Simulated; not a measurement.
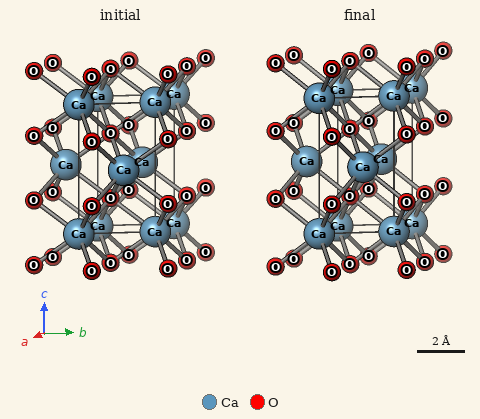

The structure of a crystal of CaO (a generated structure, set up in P6_3/mmc) before (left) and after (right) a relaxation, at one scale.

A ball-and-stick model of the cell of the calculation, seen slightly off an axis.

Case: stacking AB.

These are results of an electronic-structure code, DFT PBE, scalar-relativistic, plane waves, PAW, not measurements.

The input:
```yaml
crystal:
  lattice:
    - [3.4153993505, 0.0, 0.0]
    - [-1.7076996752, 2.9578226016, 0.0]
    - [0.0, 0.0, 5.5773079383]
  atoms:
    - { symbol: Ca, position: [0.0, 0.0, 0.0] }
    - { symbol: O, position: [0.6666666667, 0.3333333333, 0.25] }
    - { symbol: Ca, position: [0.3333333333, 0.6666666667, 0.5] }
    - { symbol: O, position: [0.6666666667, 0.3333333333, 0.75] }
basis:
  ecutwfc: 420
kpoints:
  mp_grid: { grid: [9, 9, 6] }
hamiltonian:
  xc: pbe
scf:
  occupations: { method: gaussian, width: 0.02 }
output:
  forces: true
  stress: true
  eigenvalues: true
  populations: true
relax:
  adjacent_minimum: "off"
  f_tol: 0.01
  max_steps: 45
  cell: { stress_tol: 0.05 }
```

Launched with:
```bash
dft run input.yaml --threads 1 --pin off --max-ram 2560MiB --backend cpu --events-out ev --progress --plain --runs-dir out
```

> What changed between the two?

After 4 accepted moves (6 points after the start) the energy has fallen by 34.5 meV per atom. All forces vanish by symmetry, so only the cell relaxes. The pressure goes from 0.75 to 0.01 GPa. At 2 points the geometry stayed and the basis and grid were re-selected for the new cell (energy shift of 0.9 meV per atom at most each time). The atoms keep their places relative to the cell (all moves are under 0.005 Å). Cell: a = b 3.415 → 3.336 Å (−2.3 %), c 5.577 → 5.841 Å (+4.7 %). Volume −0.1 %. Some distances before and after: Ca1–Ca3 3.415 → 3.498 Å, Ca1–Ca1 3.415 → 3.336 Å. Among the angles between lasting bonds that change: O2–Ca1–O4 70.5° → 74.3°, O2–Ca1–O2 90.0° → 87.3°, Ca1–O4–Ca3 90.0° → 92.7°. The space group stays P6_3/mmc (No. 194).

Cost: the PBE cell relaxation behind this (4 atoms in its input) took 22 s on one thread of Arm Neoverse V1, with a peak memory of 0.34 GiB. The host was shared, so the time is rough. The program was a development build.
